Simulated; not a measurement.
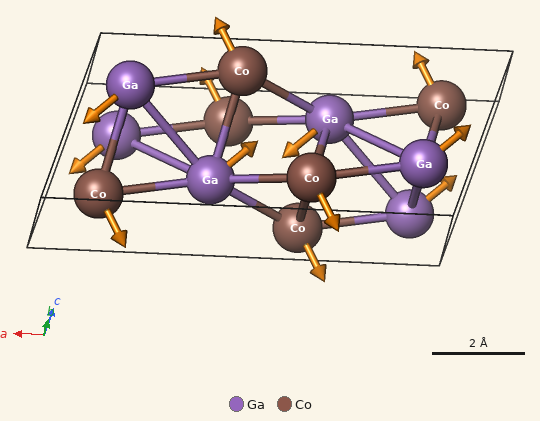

One vibrational mode of crystalline GaCo (a generated structure) at the zone centre. The orange arrows are the displacements of the atoms (eigenvector over the root of the mass), of arbitrary overall length and sign. Style: ball-and-stick. Shown: the conventional cell (2 times the calculation's cell), from a free direction. Lengths and directions refer to the drawn axes.

The calculation used DFT PBE, scalar-relativistic, plane waves, PAW.

Input file:
```yaml
crystal:
  lattice:
    - [4.5138750614, -1.380106634, -0.0251897205]
    - [4.5138750614, 1.380106634, -0.0251897205]
    - [-1.2875750237, 0.0, 3.9734932088]
  atoms:
    - { symbol: Ga, position: [0.115969148, 0.115969148, 0.3035082652] }
    - { symbol: Ga, position: [0.884030852, 0.884030852, 0.6964917348] }
    - { symbol: Co, position: [0.6287815592, 0.6287815592, 0.8094583179], spin: 0.58 }
    - { symbol: Co, position: [0.3712184408, 0.3712184408, 0.1905416821], spin: 0.58 }
basis:
  ecutwfc: 420
kpoints:
  mp_grid: { grid: [18, 18, 12] }
hamiltonian:
  xc: pbe
scf:
  occupations: { method: gaussian, width: 0.2 }
output:
  eigenvalues: true
  populations: true
magnetization:
  spin_polarized: true
phonons:
  method: dfpt
  eigenvectors: true
```

Command:
```bash
dft run input.yaml --threads 4 --pin off --max-ram 8192MiB --backend cpu --events-out ev --progress --plain --runs-dir out
```

The frequencies depend somewhat on the k-mesh and the smearing.

Question: Give the symmetry, activity and frequency of this mode.

Answer: This is the A_g mode at 3.24 THz, the lowest optical level, Raman-active by symmetry. Atoms of one kind move against one another, with no net shift of any sublattice; the kinetic energy is shared as Ga 56 %, Co 44 %.

Run time: the run behind this (3 SCF iterations) took 20 min of wall time on 4 threads of Intel Xeon 6975P-C (Granite Rapids), with a peak memory of 6.4 GiB. The host was shared, and the program was a development build.
